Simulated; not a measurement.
# Run report: SiC, geometry relaxation (part 1 of 2)

The run: geometry relaxation of SiC (4 atoms in the cell). Method and program: DFT, PBE, plane waves, PAW, no spin polarisation.

The structure was built on a prototype by a generator. Figures and captions count atoms from 1; the log counts them from 0 in places.

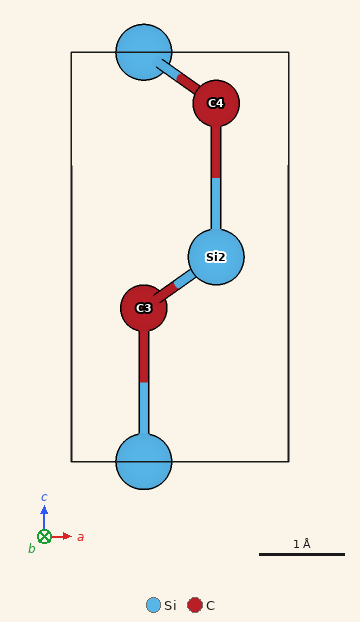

Fig. 1: The starting structure (ball-and-stick view of the cell of the calculation, along the b axis; atoms are numbered from 1 in the order of the input). Near neighbours in the crystal (not all of them lie inside the picture): Si has 4 C at 1.81 Å; C has 4 Si at 1.81 Å.

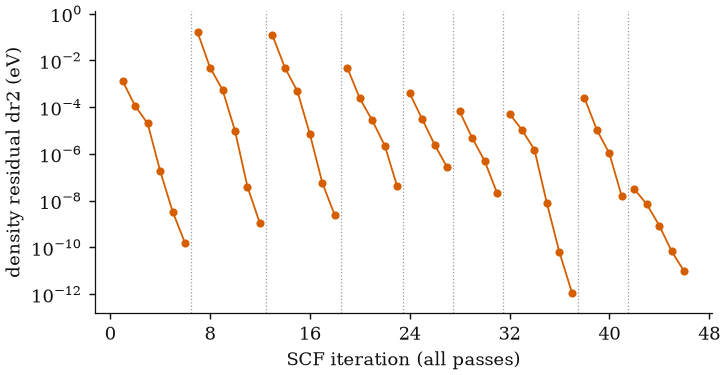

Fig. 2: Convergence of the self-consistent field: density residual dr2 against the SCF iteration. The dotted lines part the SCF passes of the relaxation: geometry steps, rejected trials and re-solves on a re-selected basis. The 9 passes take 4 to 6 iterations each, 46 in all.

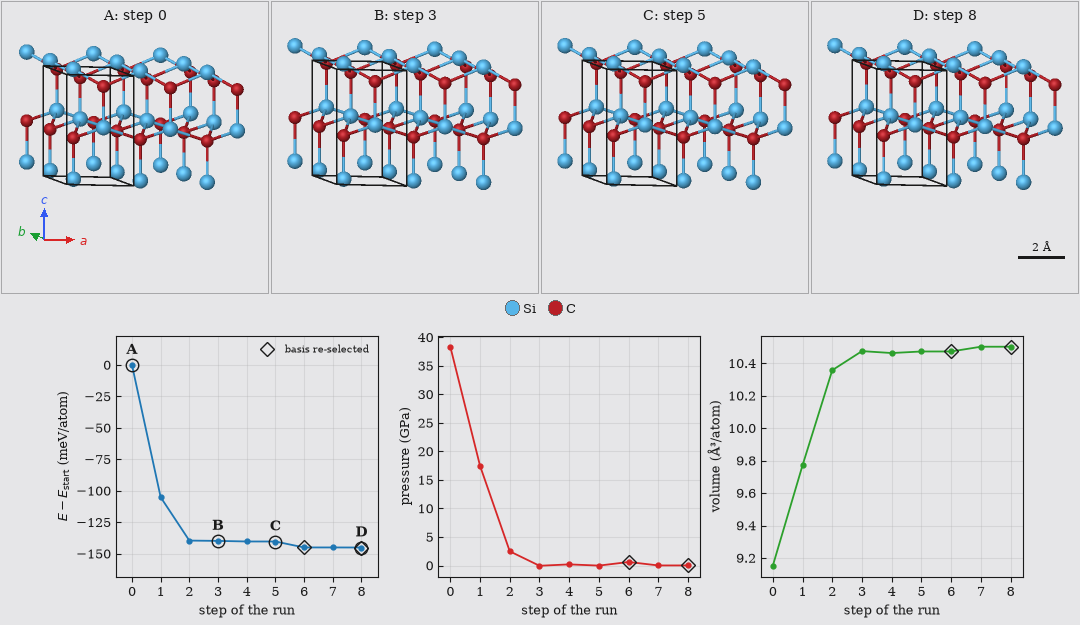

Fig. 3: Frames of the relaxation (ball-and-stick view of the cell of the calculation, repeated 3 × 3 × 1, seen slightly off an axis) above the curves, on which the letters mark them (the first geometry is step 0 here and step 1 in the log).

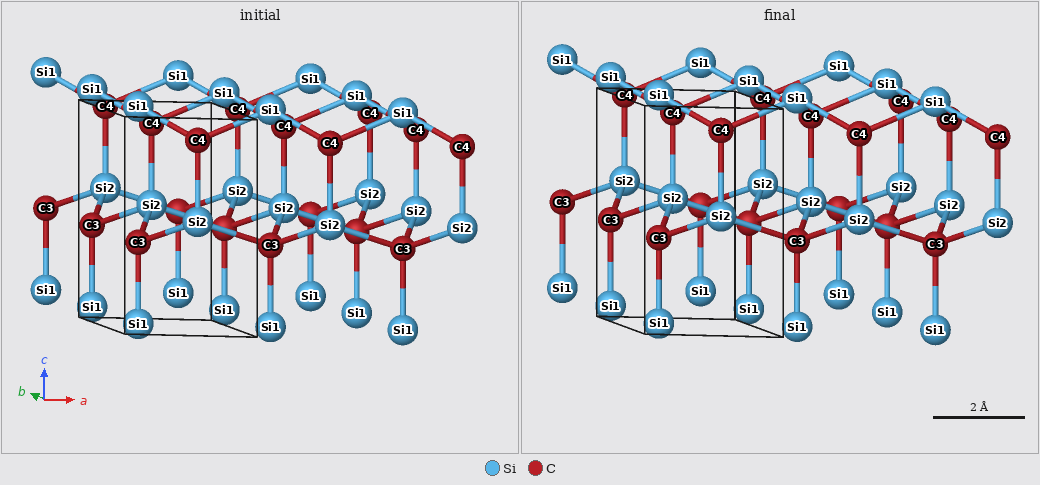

Fig. 4: Before (left) and after (right) the relaxation, at one scale (ball-and-stick view of the cell of the calculation, repeated 3 × 3 × 1, seen slightly off an axis). The atoms keep their places relative to the cell (all moves are under 0.005 Å). Cell: a = b 2.958 → 3.092 Å (+4.5 %), c 4.831 → 5.074 Å (+5.0 %). Volume +14.7 %. Among the contacts that change: Si1–C3 1.812 → 1.907 Å, Si1–C4 1.812 → 1.893 Å. The space group stays P6_3mc (No. 186). Over 6 geometry steps the energy falls by 145 meV per atom. Largest force component: 0.17 eV/Å at the start, 0.00057 eV/Å at the end. The pressure goes from 38.35 to 0.02 GPa. 1 further SCF at an unchanged geometry re-selected the plane-wave basis for the new cell. The energy change given includes the shifts at the re-selections in mid-walk, which come without any move. A last SCF at the same geometry on a re-selected plane-wave basis shifts the energy by next to nothing (0.0 meV per atom). (Atoms are counted from 1 in the order of the input.)

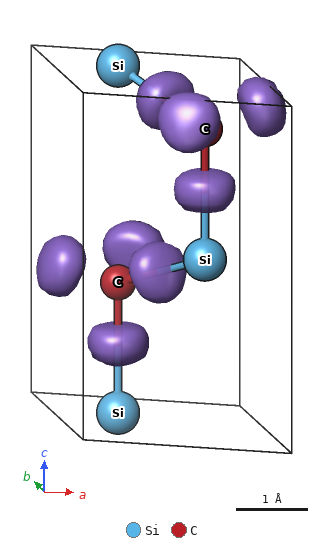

Fig. 5: Isosurface of the electron localisation function at 0.85 (purple), seen slightly off an axis. Core shells and regions of very low density are left out. Sticks mark near contacts. The outline is the cell set on symmetry axes. The ELF exceeds this value in eight regions between bonded C–Si atoms (shared pairs), counted in one cell of 4 atoms.  Values along some short contacts: The plotted fields are those of the smooth pseudo-waves, so they aren't physical inside the PAW spheres.

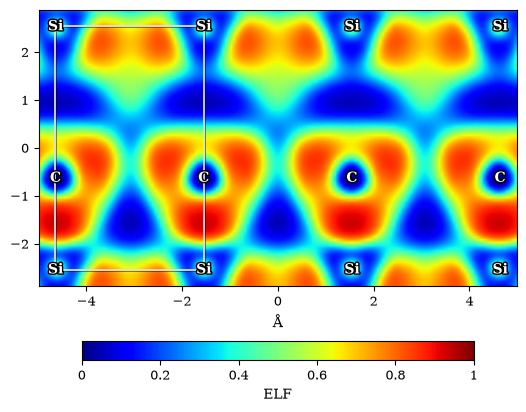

Fig. 6: ELF on the (010) plane of the conventional cell. Atoms in the plane: Si and C. Si–C (1.91 Å): the ELF peaks at about 0.95 between the atoms, as expected for localised, shared-pair bonding.

The input and output of the run follow.

**Input**
```yaml
crystal:
  lattice:
    - [2.9581671127, 0.0, 0.0]
    - [-1.4790835564, 2.5618478682, 0.0]
    - [0.0, 0.0, 4.830686895]
  atoms:
    - { symbol: Si, position: [0.3333333333, 0.6666666667, 0.0] }
    - { symbol: Si, position: [0.6666666667, 0.3333333333, 0.5] }
    - { symbol: C, position: [0.3333333333, 0.6666666667, 0.375] }
    - { symbol: C, position: [0.6666666667, 0.3333333333, 0.875] }
kpoints:
  mp_grid: { grid: [12, 12, 6] }
hamiltonian:
  xc: pbe
scf:
  occupations: { method: fermi_dirac, width: 0.02 }
relax:
  f_tol: 0.005
  cell: {}
output:
  write_density: true
  write_potential: true
  elf: true
  volumetric_format: npy
```

Command:
```bash
dft run input.yaml --threads 4 --pin off --max-ram 7372MiB --backend cpu --events-out ev --progress --plain --runs-dir out
```

**Log**
```
Engine: dft, aarch64-unknown-linux-gnu
Pseudopotentials: kind: paw
Pseudopotential: Si, paw, valence charge 4, recommended cutoff 420 eV (normal), Si.paw
Pseudopotential: C, paw, valence charge 4, recommended cutoff 420 eV (normal), C.paw
Functional definition: PBE
  parameter kappa = 0.804
  parameter beta = 0.06672455060314922
  exchange = pbe_x(kappa = kappa, mu = beta*pi^2/3)
  correlation = pbe_c(beta = beta)
Crystal: 4 atoms, lattice volume = 36.609 Å³
Basis set: ecut = 420 eV, 701 PW (Γ), exchange–correlation on 40×40×72 points (8 copies of the dense FFT grid, shifted against one another)
Bands: 12, of which v1, the nominal top of the filled ones, is band 8 counted from 1 (7 counted from 0)
Symmetry: 12 space group operations
Space group: P63mc (ITA 186), of the structure as read, at distance tolerance 3.3e-5 Å
k-points: 76 of 864 (time reversal used)
Non-local potential: Si, projectors of the file, l = 0: 2, l = 1: 2, l = 2: 2
Non-local potential: C, projectors of the file, l = 0: 2, l = 1: 2, l = 2: 1
PAW form: soft (Blöchl's): semilocal exchange-correlation on the pseudo side does not see the compensation charge
PAW one-centre angular grid: Si, 110 points (default); XC on 64 Gauss nodes
PAW one-centre angular grid: C, 110 points (default); XC on 64 Gauss nodes
Initial density: superposition of atomic densities (neutral atoms: chi_scale 0, normalization atom), corrected by the library's trained network
Initial wavefunctions: pseudopotential atomic-orbital guess
Functional: x = pbe(κ = 0.804, μ = 0.2195149727645171), c = pbe(β = 0.06672455060314922)
SCF iter   1: F=—  HF=-1773.728516 eV  |F-HF|=—  |Δ(HF+E_count)|=         —  Δρ=2.26e-3  dr2=1.29e-3  ethr=1.77e-3  ⟨swp⟩=5.7  Hψ=6201  notcnv=0
preconditioner: auto → none  [insulator: Δε(μ)=2.035 eV  Ē_g=12.796 eV  σ=0.020 eV  W_gap=1.00  n_scr=2 (ndim 8)  ℏωp=24.5 eV  f_vac=0.000  D(μ)=0.00/eV (n_scr^D=0)  ε∞_Penn≈4.7]
SCF iter   2: F=—  HF=-1773.728717 eV  |F-HF|=—  |Δ(HF+E_count)|=   2.01e-4  Δρ=9.13e-4  dr2=1.12e-4  ethr=8.06e-6  ⟨swp⟩=2.4  Hψ=2233  notcnv=0
SCF iter   3: F=—  HF=-1773.728773 eV  |F-HF|=—  |Δ(HF+E_count)|=   5.60e-5  Δρ=3.95e-4  dr2=2.00e-5  ethr=7.02e-7  ⟨swp⟩=2.6  Hψ=1578  notcnv=0
SCF iter   4: F=—  HF=-1773.728841 eV  |F-HF|=—  |Δ(HF+E_count)|=   6.77e-5  Δρ=3.50e-5  dr2=1.88e-7  ethr=1.25e-7  ⟨swp⟩=2.5  Hψ=1485  notcnv=0
iter 5 did not close the SCF: its close was put off for the readings that it lacked (scf_convergence_deferred on its scf_iter line)
SCF iter   5: F=-1773.728841 eV  HF=-1773.728841 eV  |F-HF|=9.57e-10  |Δ(HF+E_count)|=   3.52e-7  Δρ=4.02e-6  dr2=3.42e-9  ethr=1.17e-9  ⟨swp⟩=2.1  Hψ=1514  notcnv=0
SCF iter   6: F=-1773.728841 eV  HF=-1773.728841 eV  |F-HF|=2.15e-10  |Δ(HF+E_count)|=   1.79e-9  Δρ=9.35e-7  dr2=1.50e-10  ethr=2.14e-11  ⟨swp⟩=5.1  Hψ=4968  notcnv=0
SCF 1 converged in 6 iterations: F = -1773.728841 eV  dr2 = 1.50e-10
  greatest PAW one-centre occupation: 0.663 electrons in one spin orbital (limit 2), on the C atom at site 3 (counted from 0), in its partial waves of l = 0
relax step   1: F+E_penalty+E_count = -1773.72884117 eV  Δ(F+E_penalty+E_count) = +0.000e0 eV  max|allowed force component| = 1.670e-1 eV/Å  Δτ_max = 0.0000 Å  P = +38.351 GPa  Ω = 36.609 Å³  (6 SCF iters, dr2 threshold 1.00e-7 eV, accepted)
Crystal: 4 atoms, lattice volume = 39.085 Å³
Basis set: ecut = 420 eV, 761 PW (Γ), exchange–correlation on 40×40×72 points (8 copies of the dense FFT grid, shifted against one another)
Initial density: handed on by an earlier stage of this run
Initial wavefunctions: those handed on with the density
iter 1 solved again at ethr=9.89e-4 eV; its pass at ethr=3.10e-3 eV (dr2=1.58e-1 eV) is discarded
SCF iter   1: F=—  HF=-1774.199628 eV  |F-HF|=—  |Δ(HF+E_count)|=         —  Δρ=1.86e-2  dr2=1.61e-1  ethr=9.89e-4  ⟨swp⟩=1.0  Hψ=6614  notcnv=0
preconditioner: auto → none  [insulator: Δε(μ)=1.922 eV  Ē_g=12.233 eV  σ=0.020 eV  W_gap=1.00  n_scr=2 (ndim 8)  ℏωp=23.8 eV  f_vac=0.000  D(μ)=0.00/eV (n_scr^D=0)  ε∞_Penn≈4.8]
SCF iter   2: F=—  HF=-1774.150575 eV  |F-HF|=—  |Δ(HF+E_count)|=   4.91e-2  Δρ=4.02e-3  dr2=4.87e-3  ethr=9.89e-4  ⟨swp⟩=2.0  Hψ=1807  notcnv=0
SCF iter   3: F=—  HF=-1774.149172 eV  |F-HF|=—  |Δ(HF+E_count)|=   1.40e-3  Δρ=1.28e-3  dr2=5.59e-4  ethr=3.04e-5  ⟨swp⟩=2.0  Hψ=1679  notcnv=0
SCF iter   4: F=—  HF=-1774.149138 eV  |F-HF|=—  |Δ(HF+E_count)|=   3.39e-5  Δρ=1.86e-4  dr2=9.73e-6  ethr=3.50e-6  ⟨swp⟩=2.0  Hψ=1518  notcnv=0
SCF iter   5: F=—  HF=-1774.149235 eV  |F-HF|=—  |Δ(HF+E_count)|=   9.76e-5  Δρ=1.30e-5  dr2=3.90e-8  ethr=2.50e-9  ⟨swp⟩=9.5  Hψ=6209  notcnv=0
SCF iter   6: F=-1774.149235 eV  HF=-1774.149235 eV  |F-HF|=1.34e-9  |Δ(HF+E_count)|=   3.43e-8  Δρ=2.43e-6  dr2=1.05e-9  ethr=2.44e-10  ⟨swp⟩=5.7  Hψ=5130  notcnv=0
SCF 2 converged in 6 iterations: F = -1774.149235 eV  dr2 = 1.05e-9
  greatest PAW one-centre occupation: 0.653 electrons in one spin orbital (limit 2), on the C atom at site 3 (counted from 0), in its partial waves of l = 0
relax step   2: F+E_penalty+E_count = -1774.14923540 eV  Δ(F+E_penalty+E_count) = -4.204e-1 eV  max|allowed force component| = 1.003e-1 eV/Å  Δτ_max = 0.0001 Å  P = +17.478 GPa  Ω = 39.085 Å³  energy of the carried Pulay correction = -4.453e-3 eV  (6 SCF iters, dr2 threshold 4.00e-7 eV, accepted)
Crystal: 4 atoms, lattice volume = 41.429 Å³
Basis set: ecut = 420 eV, 785 PW (Γ), exchange–correlation on 40×40×72 points (8 copies of the dense FFT grid, shifted against one another)
iter 1 solved again at ethr=7.38e-4 eV; its pass at ethr=3.10e-3 eV (dr2=1.18e-1 eV) is discarded
SCF iter   1: F=—  HF=-1774.323768 eV  |F-HF|=—  |Δ(HF+E_count)|=         —  Δρ=1.54e-2  dr2=1.20e-1  ethr=7.38e-4  ⟨swp⟩=1.0  Hψ=6627  notcnv=0
preconditioner: auto → none  [insulator: Δε(μ)=2.075 eV  Ē_g=11.832 eV  σ=0.020 eV  W_gap=1.00  n_scr=2 (ndim 8)  ℏωp=23.1 eV  f_vac=0.000  D(μ)=0.00/eV (n_scr^D=0)  ε∞_Penn≈4.8]
SCF iter   2: F=—  HF=-1774.288341 eV  |F-HF|=—  |Δ(HF+E_count)|=   3.54e-2  Δρ=3.77e-3  dr2=4.86e-3  ethr=7.38e-4  ⟨swp⟩=2.0  Hψ=1804  notcnv=0
SCF iter   3: F=—  HF=-1774.286947 eV  |F-HF|=—  |Δ(HF+E_count)|=   1.39e-3  Δρ=1.12e-3  dr2=4.77e-4  ethr=3.04e-5  ⟨swp⟩=2.0  Hψ=1682  notcnv=0
SCF iter   4: F=—  HF=-1774.286926 eV  |F-HF|=—  |Δ(HF+E_count)|=   2.08e-5  Δρ=1.55e-4  dr2=7.09e-6  ethr=2.98e-6  ⟨swp⟩=2.0  Hψ=1518  notcnv=0
SCF iter   5: F=—  HF=-1774.287055 eV  |F-HF|=—  |Δ(HF+E_count)|=   1.30e-4  Δρ=1.34e-5  dr2=5.72e-8  ethr=2.50e-9  ⟨swp⟩=9.2  Hψ=6065  notcnv=0
SCF iter   6: F=-1774.287055 eV  HF=-1774.287055 eV  |F-HF|=1.56e-9  |Δ(HF+E_count)|=   1.01e-8  Δρ=3.34e-6  dr2=2.33e-9  ethr=3.57e-10  ⟨swp⟩=5.3  Hψ=5201  notcnv=0
SCF 3 converged in 6 iterations: F = -1774.287055 eV  dr2 = 2.33e-9
  greatest PAW one-centre occupation: 0.645 electrons in one spin orbital (limit 2), on the C atom at site 2 (counted from 0), in its partial waves of l = 0
relax step   3: F+E_penalty+E_count = -1774.28705542 eV  Δ(F+E_penalty+E_count) = -1.378e-1 eV  max|allowed force component| = 4.176e-2 eV/Å  Δτ_max = 0.0011 Å  P = +2.491 GPa  Ω = 41.429 Å³  energy of the carried Pulay correction = -8.411e-3 eV  (6 SCF iters, dr2 threshold 4.00e-7 eV, accepted)
Crystal: 4 atoms, lattice volume = 41.900 Å³
Basis set: ecut = 420 eV, 809 PW (Γ), exchange–correlation on 40×40×72 points (8 copies of the dense FFT grid, shifted against one another)
iter 1 solved again at ethr=3.04e-5 eV; its pass at ethr=3.10e-3 eV (dr2=4.87e-3 eV) is discarded
SCF iter   1: F=—  HF=-1774.289474 eV  |F-HF|=—  |Δ(HF+E_count)|=         —  Δρ=3.16e-3  dr2=4.87e-3  ethr=3.04e-5  ⟨swp⟩=1.0  Hψ=5940  notcnv=0
preconditioner: auto → none  [insulator: Δε(μ)=2.354 eV  Ē_g=11.815 eV  σ=0.020 eV  W_gap=1.00  n_scr=2 (ndim 8)  ℏωp=22.9 eV  f_vac=0.000  D(μ)=0.00/eV (n_scr^D=0)  ε∞_Penn≈4.8]
SCF iter   2: F=—  HF=-1774.287958 eV  |F-HF|=—  |Δ(HF+E_count)|=   1.52e-3  Δρ=8.54e-4  dr2=2.36e-4  ethr=3.04e-5  ⟨swp⟩=2.0  Hψ=1769  notcnv=0
SCF iter   3: F=—  HF=-1774.288035 eV  |F-HF|=—  |Δ(HF+E_count)|=   7.64e-5  Δρ=2.98e-4  dr2=2.70e-5  ethr=1.47e-6  ⟨swp⟩=2.1  Hψ=1406  notcnv=0
SCF iter   4: F=—  HF=-1774.288033 eV  |F-HF|=—  |Δ(HF+E_count)|=   1.41e-6  Δρ=9.10e-5  dr2=2.28e-6  ethr=1.69e-7  ⟨swp⟩=2.0  Hψ=1434  notcnv=0
SCF iter   5: F=-1774.288034 eV  HF=-1774.288034 eV  |F-HF|=1.64e-8  |Δ(HF+E_count)|=   2.11e-7  Δρ=1.25e-5  dr2=4.02e-8  ethr=2.50e-9  ⟨swp⟩=8.8  Hψ=5596  notcnv=0
SCF 4 converged in 5 iterations: F = -1774.288034 eV  dr2 = 4.02e-8
  greatest PAW one-centre occupation: 0.644 electrons in one spin orbital (limit 2), on the C atom at site 3 (counted from 0), in its partial waves of l = 0
relax step   4: F+E_penalty+E_count = -1774.28803357 eV  Δ(F+E_penalty+E_count) = -9.781e-4 eV  max|allowed force component| = 1.784e-1 eV/Å  Δτ_max = 0.0062 Å  P = -0.042 GPa  Ω = 41.900 Å³  energy of the carried Pulay correction = -9.177e-3 eV  (5 SCF iters, dr2 threshold 4.00e-7 eV, accepted)
Crystal: 4 atoms, lattice volume = 41.852 Å³
iter 1 solved again at ethr=2.35e-6 eV; its pass at ethr=3.10e-3 eV (dr2=3.76e-4 eV) is discarded
SCF iter   1: F=—  HF=-1774.289909 eV  |F-HF|=—  |Δ(HF+E_count)|=         —  Δρ=1.01e-3  dr2=3.91e-4  ethr=2.35e-6  ⟨swp⟩=2.4  Hψ=6309  notcnv=0
preconditioner: auto → none  [insulator: Δε(μ)=2.302 eV  Ē_g=11.838 eV  σ=0.020 eV  W_gap=1.00  n_scr=2 (ndim 8)  ℏωp=23.0 eV  f_vac=0.000  D(μ)=0.00/eV (n_scr^D=0)  ε∞_Penn≈4.8]
SCF iter   2: F=—  HF=-1774.289912 eV  |F-HF|=—  |Δ(HF+E_count)|=   3.19e-6  Δρ=3.40e-4  dr2=3.08e-5  ethr=2.35e-6  ⟨swp⟩=2.3  Hψ=1442  notcnv=0
SCF iter   3: F=—  HF=-1774.289909 eV  |F-HF|=—  |Δ(HF+E_count)|=   2.84e-6  Δρ=1.02e-4  dr2=2.48e-6  ethr=1.93e-7  ⟨swp⟩=2.6  Hψ=1509  notcnv=0
SCF iter   4: F=-1774.289909 eV  HF=-1774.289909 eV  |F-HF|=2.00e-8  |Δ(HF+E_count)|=   1.20e-7  Δρ=3.70e-5  dr2=2.66e-7  ethr=2.50e-9  ⟨swp⟩=9.0  Hψ=5839  notcnv=0
SCF 5 converged in 4 iterations: F = -1774.289909 eV  dr2 = 2.66e-7
relax step   5: F+E_penalty+E_count = -1774.28990926 eV  Δ(F+E_penalty+E_count) = -1.876e-3 eV  max|allowed force component| = 2.603e-2 eV/Å  Δτ_max = 0.0049 Å  P = +0.201 GPa  Ω = 41.852 Å³  energy of the carried Pulay correction = -9.100e-3 eV  (4 SCF iters, dr2 threshold 4.00e-7 eV, accepted)
Crystal: 4 atoms, lattice volume = 41.891 Å³
iter 1 solved again at ethr=3.45e-7 eV; its pass at ethr=3.10e-3 eV (dr2=5.51e-5 eV) is discarded
```

Run time: the PBE relaxation behind this (4 atoms in its input) took 7.8 s (wall time) on 4 threads of Arm Neoverse V2, with a peak memory of 0.38 GiB. The host was shared, and the program was a development build.
